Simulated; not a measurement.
**A series of single points on BiS**

System: BiS (2 atoms in the cell).
Method: DFT PBEsol, scalar-relativistic, plane waves, PAW, no spin polarisation.

The 7 runs differ only in the geometry, by an even scaling of the cell at fixed fractional positions. The structure was built on a prototype by a generator; it need not be a known phase.

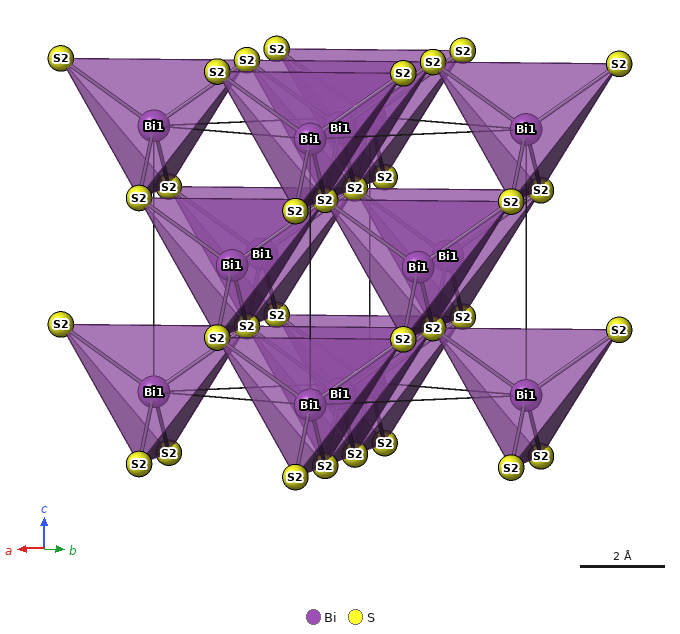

Figure 1. The structure of run 4 (polyhedral view of the cell 4 times as large as that of the calculation, set on its symmetry axes, seen at an oblique angle; polyhedra are completed across the faces of the cell; atoms are numbered from 1 in the order of the input).

### Input of run 4
```yaml
crystal:
  lattice:
    - [0.0, 3.1934945459, 3.1934945459]
    - [3.1934945459, 0.0, 3.1934945459]
    - [3.1934945459, 3.1934945459, 0.0]
  atoms:
    - { symbol: Bi, position: [0.0, 0.0, 0.0] }
    - { symbol: S, position: [0.25, 0.25, 0.25] }
basis:
  ecutwfc: 420
  ecutrho_ratio: 4
kpoints:
  mp_grid: { grid: [8, 8, 8] }
hamiltonian:
  xc: pbesol
scf:
  occupations: { method: gaussian, width: 0.05 }
output:
  forces: true
  stress: true
  eigenvalues: true
```

Run 3 differs from it as follows:
```diff
-    - [0.0, 3.1934945459, 3.1934945459]
-    - [3.1934945459, 0.0, 3.1934945459]
-    - [3.1934945459, 3.1934945459, 0.0]
+    - [0.0, 3.1716206091, 3.1716206091]
+    - [3.1716206091, 0.0, 3.1716206091]
+    - [3.1716206091, 3.1716206091, 0.0]
```

### Results, with one run withheld

```tsv
run	volume per atom (Å³)	free energy per atom, from the lowest run given (meV)	pressure (GPa)
1	30.547	35.28	4.58
2	31.480	14.07	2.74
3	31.904	?	?
4	32.569	1.80	0.92
5	33.233	0.00	−0.04
6	33.898	2.00	−0.91
7	34.563	7.40	−1.68
```

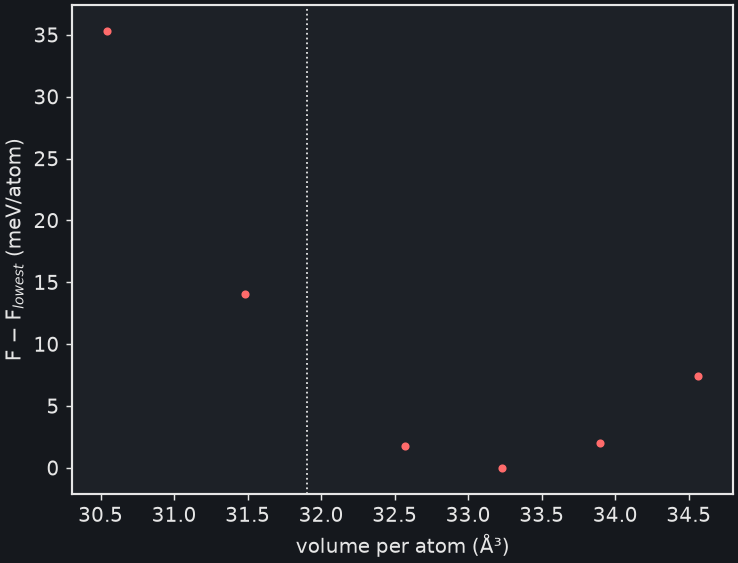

Figure 2. Free energy per atom of the runs given; the dotted line marks run 3.

Estimate the energy of run 3 from the others.

A cubic polynomial in V^(−2/3) (the Birch–Murnaghan form), fitted to the 6 runs given, misses them by under 0.01 meV per atom. With x = V^(−2/3) − 0.09786 Å⁻², it reads F = 1.2833 + 2423.2 x + 1.1466e+06 x² + 2.2491e+06 x³ (meV per atom). At run 3 it gives 7.81 meV per atom, and the run itself gives 7.81. The slope of the fit gives a pressure −dF/dV of 2.00 GPa there, and the run prints 2.00 GPa. The fit has its minimum at 33.204 Å³ per atom, where V d²F/dV² gives 45.8 GPa: the bulk modulus at this level, since symmetry fixes the shape and the positions.

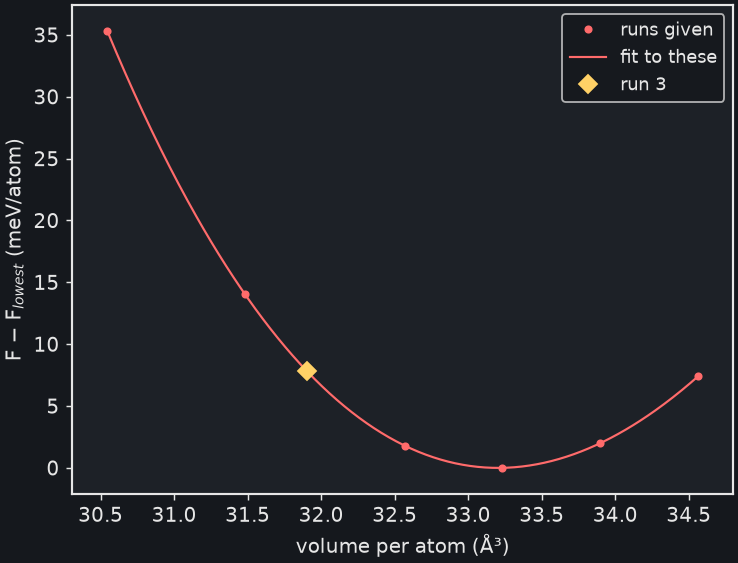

Figure 3. The fit and the withheld run.

### Output, shortened to warnings, some set-up lines, iterations and results (run 3)
```
Basis set: ecut = 420 eV, 1243 PW (Γ), exchange–correlation on 60×60×60 points (8 copies of the dense FFT grid, shifted against one another)
Symmetry: 24 space group operations
k-points: 29 of 512 (time reversal used)
Initial density: superposition of atomic densities (neutral atoms: chi_scale 0, normalization atom), corrected by the library's trained network
[...]
SCF iter   1: F=—  HF=-13126.614436 eV  |F-HF|=—  |Δ(HF+E_count)|=         —  Δρ=3.77e-3  dr2=1.83e-2  ethr=1.77e-3  ⟨swp⟩=6.7  Hψ=2505  notcnv=0
SCF iter   2: F=—  HF=-13126.609487 eV  |F-HF|=—  |Δ(HF+E_count)|=   4.95e-3  Δρ=1.91e-3  dr2=4.68e-3  ethr=8.71e-5  ⟨swp⟩=2.0  Hψ=747  notcnv=0  defer=1
SCF iter   3: F=—  HF=-13126.608513 eV  |F-HF|=—  |Δ(HF+E_count)|=   9.74e-4  Δρ=6.04e-4  dr2=4.10e-4  ethr=2.23e-5  ⟨swp⟩=2.7  Hψ=749  notcnv=0  defer=1
SCF iter   4: F=—  HF=-13126.608509 eV  |F-HF|=—  |Δ(HF+E_count)|=   4.30e-6  Δρ=2.53e-4  dr2=1.04e-4  ethr=1.95e-6  ⟨swp⟩=1.0  Hψ=424  notcnv=0  defer=1
SCF iter   5: F=—  HF=-13126.608507 eV  |F-HF|=—  |Δ(HF+E_count)|=   2.08e-6  Δρ=8.46e-5  dr2=4.88e-6  ethr=4.94e-7  ⟨swp⟩=2.7  Hψ=697  notcnv=0  defer=1
SCF iter   6: F=—  HF=-13126.608537 eV  |F-HF|=—  |Δ(HF+E_count)|=   3.03e-5  Δρ=2.19e-5  dr2=4.63e-7  ethr=2.32e-8  ⟨swp⟩=2.4  Hψ=574  notcnv=0  defer=1
SCF iter   7: F=-13126.608537 eV  HF=-13126.608537 eV  |F-HF|=1.81e-8  |Δ(HF+E_count)|=   3.69e-7  Δρ=5.07e-6  dr2=3.43e-8  ethr=4.76e-10  ⟨swp⟩=7.3  Hψ=2193  notcnv=0
SCF 1 converged in 7 iterations: F = -13126.608537 eV  dr2 = 3.43e-8
SCF converged after 7 iterations
Free energy (F): -13126.608537 eV
Harris-Foulkes:  -13126.608537 eV  (|F-HF|=1.81e-8)
Internal energy: -13126.607519 eV  (E = F + TS)
E sigma→0 (E₀):  -13126.608028 eV
Entropy (-TS):   -0.001019 eV (-0.509 meV/atom)
Fermi energy:    7.534902 eV
--- Per-component energies (eV) ---
  E_band       = -156.057667
  E_kinetic    = 407.382519
  E_local      = -1897.469483  (includes V_loc(G=0)·N_el)
  E_nonlocal   = 592.509124
  E_hartree    = 632.010298
  E_xc         = -246.197425
  E_vxc        = -231.021150  (∫ρ·V_xc dr)
  E_paw        = -11092.910090  (= ΣΔE_a)
  E_vpaw       = -291.474410  (= ΣTr[D̂ρ^β])
  E_aug_tail   = -0.000455  (compensation charges beyond the density's cutoff)
  E_ewald      = -1522.083709
  E_core_change = 0.151702  (= ΣΔE_core)
  E_smearing   = -0.001019  (= −TS)
  E_closure    = -0.000000  (closes the sum)
  Σ components = -13126.608537   (vs F -13126.608537, Δ=0.00e0)
--- Forces (eV/Å), atoms counted from 1 ---
  atom   1  Bi    -0.00000000     0.00000000    -0.00000000
  atom   2  S      0.00000000    -0.00000000    -0.00000000
  max |Σ_I F_I| component: 1.67e-16 eV/Å
--- Stress (GPa, compression-positive) ---
        1.997099      -0.000000      -0.000000
       -0.000000       1.997099       0.000000
       -0.000000       0.000000       1.997099
  P = ⅓ Tr σ = 1.9971 GPa (19.971 kbar)
```

Notes: Spin–orbit coupling is left out, which matters for Bi. The cell holds an odd number of electrons but the run has no spin polarisation.

Cost: 7 timed runs behind this (PBEsol single point; inputs of 2 atoms) took 1.6 to 1.8 s of wall time each (median 1.7 s), on 4 threads (processor not recorded). The program was a development build.
